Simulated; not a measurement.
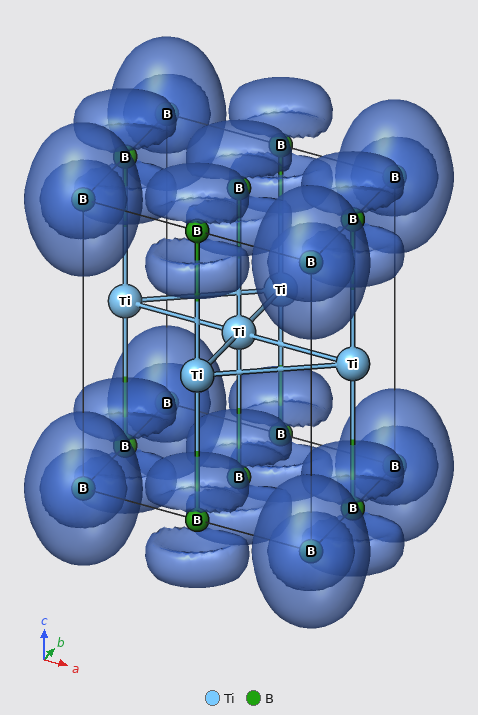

*Ti3B4. Isosurface of the ELF at 0.65 (blue), seen slightly off an axis. Only the valence region is drawn (cores and ρ < 0.01 e/Å³ removed). Sticks mark near contacts.*

Space group P6/mmm; a structure generated by program, which may or may not match a known phase; computed without spin polarisation.

These are results of DFT PBE, scalar-relativistic, plane waves, PAW, not measurements.

In a PAW calculation such maps are meaningful between the atoms, not at the nuclei.

Where are the electrons localised?

The surface consists of six lobes of the valence shell of B pointing towards Ti (polar bonds) and one region wrapped around B (its valence shell), counted in one cell of 7 atoms. Any copies at cell faces, edges or corners count once.

Values along some short contacts:
Ti–B (2.22 Å): the ELF peaks at about 0.85 in the valence shell of B, 0.7 Å from its nucleus, and is about 0.40 at the midpoint. Ti–Ti (2.38 Å): the ELF is about 0.25 at the midpoint: no shared electron pair shows on this line.

Does the calculation give a band gap?

It is gapless in this calculation (a metal or semimetal).

The PBE cell relaxation behind this (7 atoms in its input) took 2.1 min on one thread of Intel Xeon at 2.5 GHz (Skylake/Cascade Lake), with a peak memory of 0.52 GiB. Launch command: `dft run input.yaml --threads 1 --pin off --max-ram 2560MiB --backend cpu --events-out ev --progress --plain --runs-dir out`. The host was shared, so the time is rough. The program was a development build.
